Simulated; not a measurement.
# Run report: Ni, geometry relaxation (part 2 of 2)

Continued. System: Ni (1 atom in the cell). Method: DFT, PBE, PAW with the program's default frozen-core files, scalar-relativistic, spin-polarised; cutoff 420 eV, 21×21×21 k-mesh, Fermi–Dirac smearing of 0.05 eV, collinear spins. The structure was built on a prototype by a generator; it need not be a known phase. It belongs to a series of runs on one base structure; here: bulk cell relaxed.

Geometry of the input (Å; fractional positions):
```
0.0000  1.7597  1.7597
1.7597  0.0000  1.7597
1.7597  1.7597  0.0000
Ni 0.0000  0.0000  0.0000
```

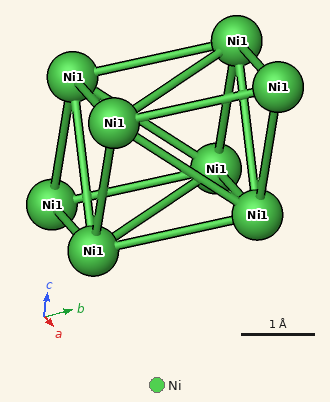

Figure 1. The geometry at step 2 of the log (ball-and-stick view of the cell of the calculation, seen slightly off an axis; atoms are numbered from 1 in the order of the input).

### What the program printed, continued
```
SCF iter   1: F=—  HF=-5839.727452 eV  |F-HF|=—  |Δ(HF+E_count)|=         —  Δρ=4.24e-6 (↑1.16e-6 ↓4.24e-6)  dr2=1.80e-9  dr2_m=3.23e-10  M=0.629 μB ∫|m|=0.720 μB  β_m=0.65  ethr=1.39e-7  ⟨swp⟩=2.5  Hψ=59891  notcnv=0
eigensolver tolerance schedule: the retry pair's looser diagonalisation over-reported the residual by 13955.36 of it (diagonalisation noise at 1.69 of the residual, at the tolerance the schedule requests for it); recorded, not acted on — ethr = c·dr2/N_el stays at c = 1.0e-1
preconditioner: auto → none  [metal: Δε(μ)=0.003 eV  Ē_g=16.703 eV  σ=0.050 eV  W_gap=0.01  n_scr=0 (ndim 8)  ℏωp=35.6 eV  f_vac=0.000  D(μ)=1.76/eV (n_scr^D=26)]
SCF iter   2: F=—  HF=-5839.727452 eV  |F-HF|=—  |Δ(HF+E_count)|=   6.69e-7  Δρ=3.36e-6 (↑3.36e-6 ↓2.51e-6)  dr2=1.76e-9  dr2_m=2.30e-11  M=0.629 μB ∫|m|=0.720 μB  β_m=0.38  ethr=9.99e-12  ⟨swp⟩=3.1  Hψ=16295  notcnv=0
SCF iter   3: F=—  HF=-5839.727452 eV  |F-HF|=—  |Δ(HF+E_count)|=  8.00e-10  Δρ=1.81e-6 (↑5.43e-7 ↓1.81e-6)  dr2=3.31e-10  dr2_m=5.46e-11  M=0.629 μB ∫|m|=0.720 μB  β_m=0.43  ethr=9.80e-12  ⟨swp⟩=2.1  Hψ=11156  notcnv=0
SCF iter   4: F=—  HF=-5839.727452 eV  |F-HF|=—  |Δ(HF+E_count)|=  1.27e-11  Δρ=1.04e-6 (↑4.47e-7 ↓1.04e-6)  dr2=1.28e-10  dr2_m=1.04e-11  M=0.629 μB ∫|m|=0.720 μB  β_m=0.41  ethr=1.84e-12  ⟨swp⟩=1.0  Hψ=8008  notcnv=0
SCF iter   5: F=—  HF=-5839.727452 eV  |F-HF|=—  |Δ(HF+E_count)|=  1.73e-11  Δρ=4.83e-7 (↑1.67e-7 ↓4.83e-7)  dr2=2.15e-11  dr2_m=3.02e-12  M=0.629 μB ∫|m|=0.720 μB  β_m=0.71  ethr=1.00e-12  ⟨swp⟩=1.0  Hψ=8008  notcnv=0
SCF iter   6: F=—  HF=-5839.727452 eV  |F-HF|=—  |Δ(HF+E_count)|=  2.73e-12  Δρ=3.08e-7 (↑1.64e-7 ↓3.08e-7)  dr2=1.20e-11  dr2_m=5.99e-13  M=0.629 μB ∫|m|=0.720 μB  β_m=0.85  ethr=1.00e-12  ⟨swp⟩=1.0  Hψ=8008  notcnv=0
SCF iter   7: F=—  HF=-5839.727452 eV  |F-HF|=—  |Δ(HF+E_count)|=  1.82e-12  Δρ=8.45e-8 (↑2.18e-8 ↓8.45e-8)  dr2=6.55e-13  dr2_m=1.12e-13  M=0.629 μB ∫|m|=0.720 μB  β_m=0.93  ethr=1.00e-12  ⟨swp⟩=1.0  Hψ=8008  notcnv=0
SCF iter   8: F=-5839.727452 eV  HF=-5839.727452 eV  |F-HF|=9.09e-13  |Δ(HF+E_count)|=  9.09e-13  Δρ=1.14e-8 (↑5.40e-9 ↓1.14e-8)  dr2=1.76e-14  dr2_m=1.60e-15  M=0.629 μB ∫|m|=0.720 μB  ethr=1.00e-12  ⟨swp⟩=3.0  Hψ=28652  notcnv=0
SCF 4 converged in 8 iterations: F = -5839.727452 eV  dr2 = 1.76e-14
relax step   4: F+E_penalty+E_count = -5839.72745236 eV  Δ(F+E_penalty+E_count) = +4.035e-6 eV  max|allowed force component| = 0.000e0 eV/Å  Δτ_max = 0.0000 Å  P = +0.003 GPa  Ω = 10.891 Å³  stress off target by 2.73e-3 GPa  SCF on the basis re-selected at this cell (its energy is not comparable with the rows above)  (8 SCF iters)
```

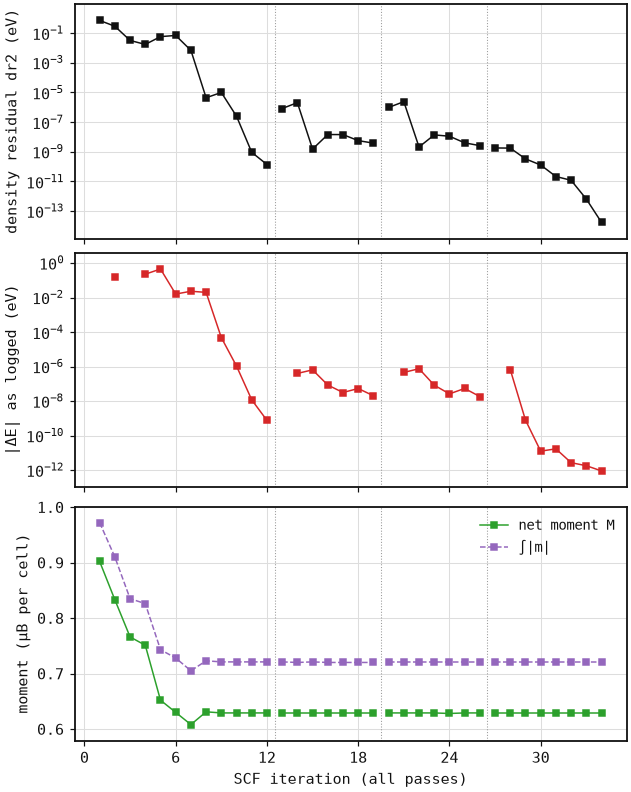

Figure 2. Convergence of the self-consistent field: density residual dr2, size of the energy change and magnetic moment against the SCF iteration. The dotted lines part the SCF passes of the relaxation: geometry steps, rejected trials and re-solves on a re-selected basis. The passes take 12, 7, 7 and 8 iterations. The net moment goes from 0.9 to 0.6 μB per cell.

```
basis re-selected at this cell: Δ(F+E_penalty+E_count) = +4.035e-6 eV, ΔP = +0.002 GPa vs the last step (what re-selecting the basis moved, of the pressure what is left beyond the Pulay correction that the steps carried, after the strain that the cell walked since its last selection, with what the two solves' SCF thresholds leave and, on support functions, any second-order correction that the steps lacked; it is no measure of the basis error at this ecutwfc). This SCF's stress stands 2.73e-3 GPa from its target on what of the cell is left free (relax.cell.stress_tol is 5.00e-2 GPa) and its largest allowed force component is 0.00e0 eV/Å (relax.f_tol is 5.00e-3 eV/Å): within both
SCF converged after 8 iterations
Magnetization: 0.6285 μB (9.3143 up, 8.6857 down)
Absolute magnetization: 0.7209 μB (∫|ρ↑−ρ↓|, with the PAW one-centre terms)
Spin contamination: 0.0071 ħ² per cell (⟨S²⟩ above its minimum at these occupations)
Per-site moments (μB) at R_I (Å): [(0.6675596875983804, 1.0263152318834883)]
Free energy (F): -5839.727452 eV
Harris-Foulkes:  -5839.727452 eV  (|F-HF|=9.09e-13)
Internal energy: -5839.713031 eV  (E = F + TS)
E sigma→0 (E₀):  -5839.720242 eV
Entropy (-TS):   -0.014421 eV (-14.421 meV/atom)
Fermi energy:    18.166716 eV
--- Per-component energies (eV) ---
  E_band       = -284.641873
  E_kinetic    = 282.090188
  E_local      = -3438.676977  (includes V_loc(G=0)·N_el)
  E_nonlocal   = 635.552616
  E_hartree    = 1435.385996
  E_xc         = -84.792054
  E_vxc        = -109.338752  (∫ρ·V_xc dr)
  E_paw        = -1629.639551  (= ΣΔE_a)
  E_vpaw       = -525.041519  (= ΣTr[D̂ρ^β])
  E_aug_tail   = 0.000586  (compensation charges beyond the density's cutoff)
  E_ewald      = -3039.633837
  E_smearing   = -0.014421  (= −TS)
  E_closure    = -0.000000  (closes the sum)
  Σ components = -5839.727452   (vs F -5839.727452, Δ=0.00e0)
--- Forces (eV/Å), atoms counted from 1 ---
  atom   1  Ni    -0.00000000    -0.00000000     0.00000000
  max |Σ_I F_I| component: 2.05e-32 eV/Å
--- Stress (GPa, compression-positive) ---
        0.002729      -0.000000      -0.000000
       -0.000000       0.002729      -0.000000
        0.000000       0.000000       0.002729
  P = ⅓ Tr σ = 0.0027 GPa (0.027 kbar)
--- Band table (eV; the first three rows and the last of 572) ---
  k-point 0 ↑: bands = ["-85.5085", "-45.7662", "-45.7662", "-45.7662", "9.0428", "15.7034", "15.7034", "15.7034", "16.8943", "16.8943", "41.6433", "45.6060", "45.6060", "45.6060"]
  k-point 1 ↑: bands = ["-85.5078", "-45.7711", "-45.7670", "-45.7670", "9.1317", "15.6801", "15.7237", "15.7237", "16.8855", "16.8855", "41.3798", "44.2851", "45.3480", "45.3480"]
  k-point 2 ↑: bands = ["-85.5056", "-45.7853", "-45.7690", "-45.7690", "9.3957", "15.6149", "15.7791", "15.7791", "16.8644", "16.8644", "40.1108", "43.0260", "44.8304", "44.8304"]
  k-point 285 ↓: bands = ["-84.6228", "-45.0988", "-45.0879", "-45.0290", "14.7453", "15.5610", "15.7605", "17.4000", "18.5461", "25.3044", "26.3977", "28.4803", "29.4485", "47.5935"]
--- Relaxed structure (3 steps of the walk, 3 accepted, 1 SCFs on fresh bases) ---
  F+E_penalty+E_count = -5839.72745236 eV   max|allowed force component| = 0.000e0 eV/Å   (the final SCF, on the basis selected at the relaxed cell)
  cell:  # Å, volume = 10.8907 Å³
    - [1.0349974441819164e-34, 1.759307782060263, 1.759307782060263]
    - [1.759307782060263, -3.1686844829569445e-34, 1.759307782060263]
    - [1.759307782060263, 1.759307782060263, -7.022059582834236e-34]
  atoms:
    - { symbol: Ni, position: [0.0, 0.0, 0.0] }
```

### File rho_z.tsv
```
# z_ang	rho[e/angstrom^3]	rho_spin[e/angstrom^3]
# format = dft-planar-average/11
# lattice	0.000000000	1.759307782	1.759307782
# lattice	1.759307782	-0.000000000	1.759307782
# lattice	1.759307782	1.759307782	-0.000000000
# sites	1
# site	28	0.000000000	0.000000000	0.000000000
0.000000	4.557071e0	1.995548e-1
0.138224	4.136371e0	1.754317e-1
0.276449	3.131113e0	1.220950e-1
0.414673	2.052362e0	7.174804e-2
0.552897	1.240190e0	3.774529e-2
0.691121	7.471851e-1	1.732233e-2
0.829346	4.842250e-1	5.308808e-3
0.967570	3.566869e-1	-1.711002e-3
1.105794	3.034800e-1	-5.212581e-3
1.244018	2.898785e-1	-6.154364e-3
1.382243	3.034800e-1	-5.212581e-3
1.520467	3.566869e-1	-1.711002e-3
1.658691	4.842250e-1	5.308808e-3
1.796916	7.471851e-1	1.732233e-2
1.935140	1.240190e0	3.774529e-2
2.073364	2.052362e0	7.174804e-2
2.211588	3.131113e0	1.220950e-1
2.349813	4.136371e0	1.754317e-1
```

### File v_z.tsv
```
# z_ang	v_es[eV]	v_tot_up[eV]	v_tot_dn[eV]
# format = dft-planar-average/11
# xc	pbe
# density_cutoff_ev	1680
# datasets	Ni=:simpson_from_first_knot:soft
# lattice	0.000000000	1.759307782	1.759307782
# lattice	1.759307782	-0.000000000	1.759307782
# lattice	1.759307782	1.759307782	-0.000000000
# sites	1
# site	28	0.000000000	0.000000000	0.000000000
0.000000	-2.643264e0	-1.739001e1	-1.733429e1
0.138224	-2.026188e0	-1.664577e1	-1.659761e1
0.276449	-2.418813e-1	-1.449698e1	-1.446508e1
0.414673	2.526622e0	-1.117782e1	-1.116196e1
0.552897	5.979458e0	-7.050224e0	-7.049203e0
0.691121	9.694036e0	-2.592814e0	-2.614136e0
0.829346	1.314809e1	1.590185e0	1.524593e0
0.967570	1.583079e1	4.877921e0	4.748606e0
1.105794	1.738411e1	6.824484e0	6.640236e0
1.244018	1.783615e1	7.412291e0	7.207391e0
1.382243	1.738411e1	6.824484e0	6.640236e0
1.520467	1.583079e1	4.877921e0	4.748606e0
1.658691	1.314809e1	1.590185e0	1.524593e0
1.796916	9.694036e0	-2.592814e0	-2.614136e0
1.935140	5.979458e0	-7.050224e0	-7.049203e0
2.073364	2.526622e0	-1.117782e1	-1.116196e1
2.211588	-2.418813e-1	-1.449698e1	-1.446508e1
2.349813	-2.026188e0	-1.664577e1	-1.659761e1
```

### Trajectory as extended XYZ (Å, eV, eV/Å), 4 frames, from step=1 to step=4
```
1
Lattice="0.0000 1.7597 1.7597 1.7597 0.0000 1.7597 1.7597 1.7597 0.0000" Properties=species:S:1:pos:R:3:forces:R:3 step=1 energy=-5839.72745 pressure_GPa=-0.13
Ni    0.0000    0.0000    0.0000    0.0000   0.0000   0.0000
1
Lattice="0.0000 1.7595 1.7595 1.7595 0.0000 1.7595 1.7595 1.7595 0.0000" Properties=species:S:1:pos:R:3:forces:R:3 step=2 energy=-5839.72745 pressure_GPa=-0.07
Ni    0.0000    0.0000    0.0000    0.0000   0.0000   0.0000
1
Lattice="0.0000 1.7593 1.7593 1.7593 0.0000 1.7593 1.7593 1.7593 0.0000" Properties=species:S:1:pos:R:3:forces:R:3 step=3 energy=-5839.72746 pressure_GPa=0.00
Ni    0.0000    0.0000    0.0000    0.0000   0.0000   0.0000
1
Lattice="0.0000 1.7593 1.7593 1.7593 0.0000 1.7593 1.7593 1.7593 0.0000" Properties=species:S:1:pos:R:3:forces:R:3 step=4 energy=-5839.72745 pressure_GPa=0.00
Ni    0.0000    0.0000    0.0000    0.0000   0.0000   0.0000
```

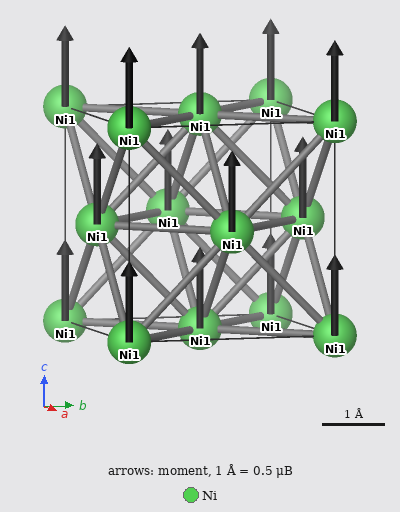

Figure 3. Magnetic moments of the sites as black arrows (ball-and-stick view of the cell 4 times as large as that of the calculation, set on its symmetry axes, seen slightly off an axis; atoms are numbered from 1 in the order of the input); small moments hardly show. The run is collinear, so the axis drawn is arbitrary. Site moments: Ni1 (0.67 μB). They are counted near the atoms and needn't add up to the moment of the cell.

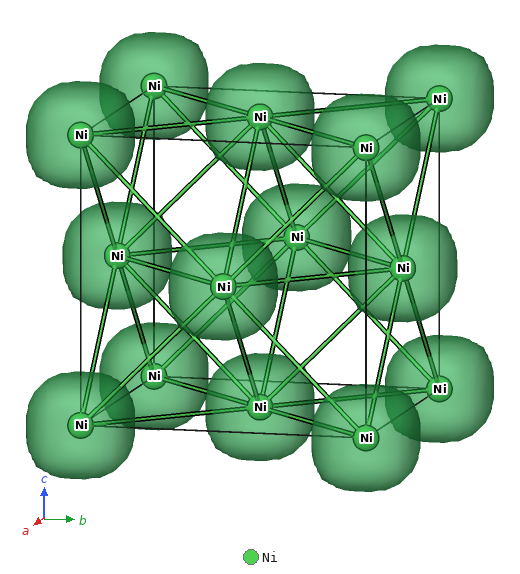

Figure 4. Isosurfaces of the spin density (up minus down) at +0.1 (green) and −0.1 e/Å³ (red), seen slightly off an axis. Sticks mark near contacts. The outline is the cell set on symmetry axes. The cell of the calculation (1 atoms) carries 0.6 μB net. Only one sign reaches the isovalue. The plotted fields are those of the smooth pseudo-waves, so they aren't physical inside the PAW spheres.

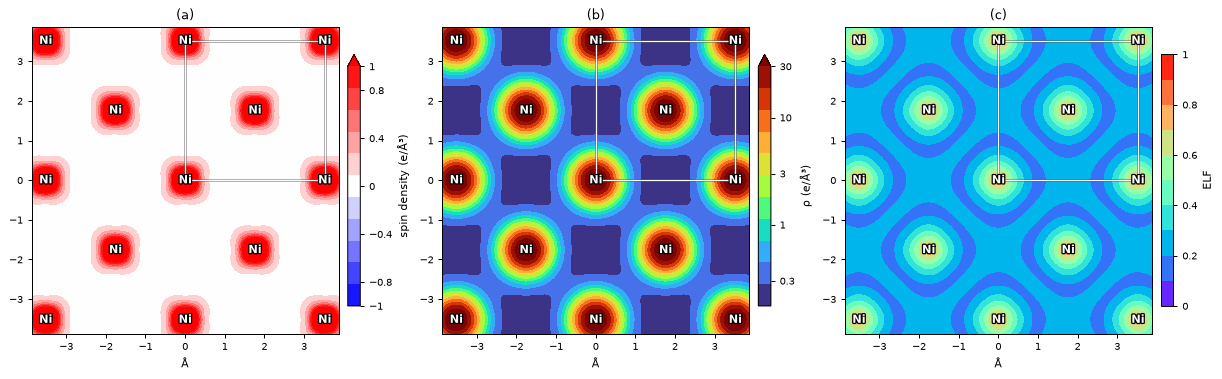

Figure 5. (a) spin density; (b) valence pseudo-density; (c) ELF on the (010) plane of the conventional cell. The section cuts through Ni sites. Ni–Ni (2.49 Å): ρ at the midpoint is about 0.32 e/Å³; the ELF is about 0.25 at the midpoint; no shared electron pair. Away from the nuclei the density in this plane falls to 0.17 e/Å³ at its lowest. The strong features right at Ni lie inside the PAW spheres (semicore, d or f shells) and say nothing about bonding. The cell of the calculation (1 atoms) carries 0.6 μB net.

Timing: a run of the calculation behind this took 13 s of wall time on 2 threads of Arm Neoverse V2, with a peak memory of 0.37 GiB. Command: `dft run input.yaml --threads 2 --pin off --max-ram 6144MiB --backend cpu --events-out ev --progress --plain --runs-dir out`. The host was shared, so the time is rough. The program was a development build.
